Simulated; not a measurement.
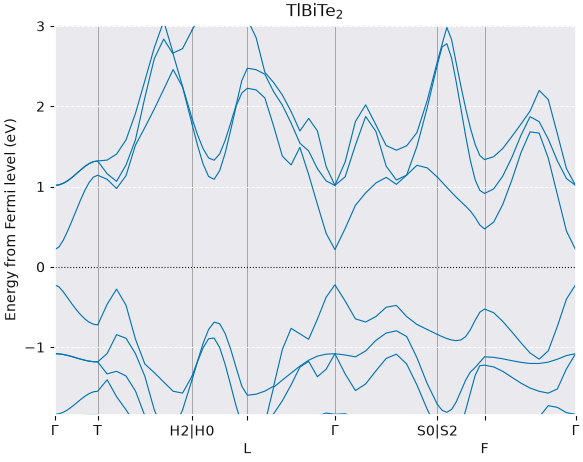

Band structure. Energies are counted from the Fermi level.

Which Bravais lattice do the labels of the path belong to?

A rhombohedral lattice: the path Γ–T–H2|H0–L–Γ–S0|S2–F–Γ runs through the special points of its Brillouin zone.

System: TlBiTe2, space group R-3m, 4 atoms in the cell; a = 8.36 Å, b = 8.36 Å, c = 8.36 Å, α = 31.60°, β = 31.60°, γ = 31.60°.

DFT, PBE, plane waves, PAW, no spin polarisation, 6×6×6 k mesh, 420 eV cutoff, Fermi-Dirac smearing of 0.02 eV.

Metal, semiconductor or insulator, and what is the gap?

The bands leave a gap. The gap along this path is 0.44 eV and direct: both edges lie at Γ.

What are the direct gaps at T, Γ and L?

The direct gaps are 1.86 eV at T, 0.44 eV at Γ and 3.82 eV at L.

How many bands meet at the valence-band top?

The top valence level at Γ is a single band, not degenerate (spin aside).

How much do the top valence band and the lowest conduction band disperse along the path?

The top valence band spans 1.4 eV and the lowest conduction band 2.2 eV.

Spin-orbit coupling is left out, which matters for Bi and others.

The PBE band structure behind this (4 atoms in its input) took 8.4 s of wall time on 2 threads of Arm Neoverse V2, with a peak memory of 0.48 GiB. The command was `dft run input.yaml --threads 2 --pin off --max-ram 2211MiB --backend cpu --events-out ev --progress --plain --runs-dir out`. The host was shared with other jobs. The program was a development build.
